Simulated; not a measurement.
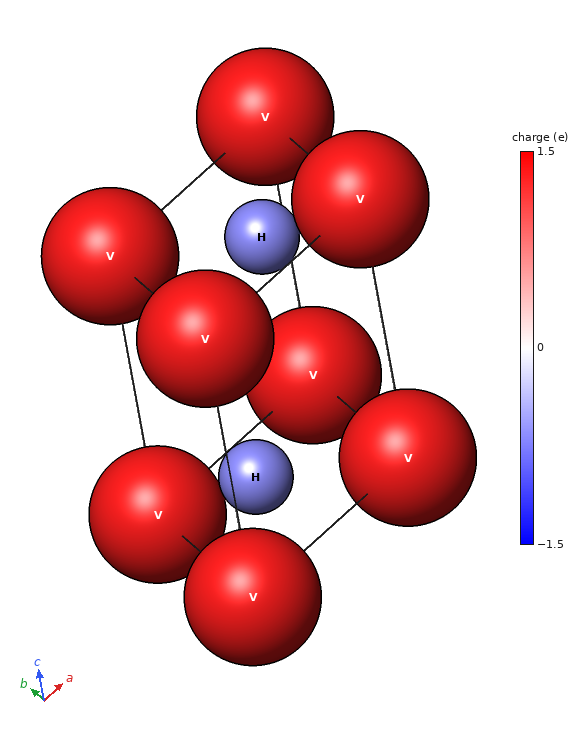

Shown here is a spheres-only view of the crystal, taken slightly off an axis. The frame is the simulation cell; atoms at its boundary are shown with their periodic copies. The atoms of this VH2 cell are coloured by their Bader charge.

Theory: DFT, PAW plane waves, r2SCAN. Numerical settings: a kinetic-energy cutoff of 500 eV, the zone sampled with 13×13×13 points, Fermi-Dirac smearing of 0.1 eV, no spin polarisation. The pressure of the cell is -19 GPa.

Which atoms are positive and which negative?

Answer. Most positive: V; most negative: H. Charges: about V +1.3 e; H -0.7 e.

Note that this is a generated cell, made by putting these elements into a known structure type (the compound may or may not exist in this form), and that it hasn't been relaxed. An electronic-structure calculation with the program was run on it.

At this level of theory the cell isn't at rest (stretched, at -19 GPa), so its distances can differ from those at equilibrium, the more so the softer the solid.

Time and hardware: the run behind this (3 atoms in its input) took 17 s of wall time on one thread (processor not recorded). The program was a development build.
